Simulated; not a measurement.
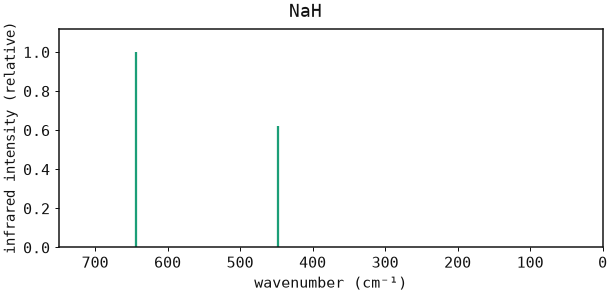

Plotted: infrared spectrum of the zone-centre phonons for NaH, space group P6_3/mmc (No. 194) (cell built by us, not taken from a database). The spectrum is scaled to its strongest line. These are zero-field (TO) frequencies; inactive modes don't show.

The given structure:
```
CELL_PARAMETERS angstrom
3.94513 0.00000 0.00000
-1.97256 3.41658 0.00000
0.00000 0.00000 4.83679
ATOMIC_POSITIONS crystal
Na 0.33333 0.66667 0.93750
Na 0.66667 0.33333 0.43750
H 0.33333 0.66667 0.43750
H 0.66667 0.33333 0.93750
```

Calculation: perturbation theory at the zone centre of a relaxed insulator, optical modes (intensities summed over a level), dielectric tensors and Born charges, a negative frequency is imaginary, spin-unpolarised plane waves. Level: PBEsol.

periodic directions 3; potentials PAW; wave cutoff 420 eV; k mesh 6×6×4.

Q: Which are the strongest infrared lines?

A: The strongest infrared line is at 642.9 cm⁻¹, followed by 447.9 (62 % of it).

Limits of the calculation: response not fully shown to be converged on the k mesh; structure snapped to symmetry.

The PBEsol phonon run behind this needed 13 s of wall time on 2 threads of Intel Xeon 6975P-C (Granite Rapids), with a peak memory of 0.54 GiB. The command was `dft run input.yaml --threads 2 --pin off --max-ram 2211MiB --backend cpu --events-out ev --progress --plain --runs-dir out`. The host was shared, so the time is rough. The program was a development build.
